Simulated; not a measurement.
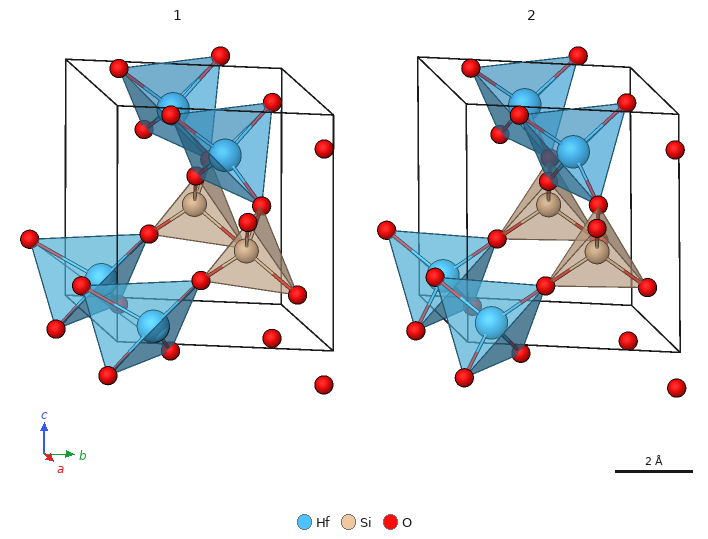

Two geometries of crystalline Hf$_{2}$SiO$_{6}$ (a generated structure, set up in P1) (coarse preliminary run), drawn at one scale. One is the start of a relaxation, the other its converged end. A polyhedral model of the reduced cell, repeated 2 × 1 × 1 with one cell outlined, seen slightly off an axis. Lengths and directions refer to the drawn axes.

These are results of DFT PBE, scalar-relativistic, plane waves, PAW, not measurements. Settings: plane-wave cutoff 420 eV; k-point mesh 4 × 4 × 2; occupations gaussian; smearing width 0.1 eV; no spin polarisation; cell and atoms relaxed; force threshold 0.025 eV/Å; at most 60 steps.

**Which one is relaxed?**

Structure 2 is the relaxed one. The largest moves relative to the cell, 0.29 Å, are those of Hf and O atoms. By element the largest moves are Hf 0.29 Å, O 0.29 Å, Si 0.20 Å. The drawn cell changes as follows: a 5.807 → 5.741 Å (−1.1 %), b 5.864 → 5.752 Å (−1.9 %), c 6.353 → 6.410 Å (+0.9 %), α 89.0° → 89.9°, β 89.6° → 90.1°, γ 61.7° → 63.0°; the volume changes by −1.0 %. Among the contacts that change: Hf–O 1.667 → 1.949 Å, Hf–O 2.178 → 1.953 Å, O–Si 1.856 → 1.636 Å, O–Si 1.422 → 1.637 Å. Bond angles that change, for instance: O–Hf–O 82.6° → 107.6°, Hf–O–Si 135.8° → 159.1°, O–Si–O 126.5° → 109.5°. The space group, which depends on the tolerance, stays P1 (No. 1). The energy falls by 492 meV per atom in 5 accepted moves (6 points after the start). Largest force component: 13 eV/Å at the start, 0.0057 eV/Å at the end. Pressure: 4.13 GPa at the start and −0.11 GPa at the end. The SCF was repeated once at an unchanged geometry on a basis and grid sized afresh for the cell, which shifted the energy by 0.2 meV per atom at most. The run took 2.1 min on 1 thread of Intel(R) Xeon(R) Processor @ 2.70GHz (shared host), peak memory 0.52 GiB.
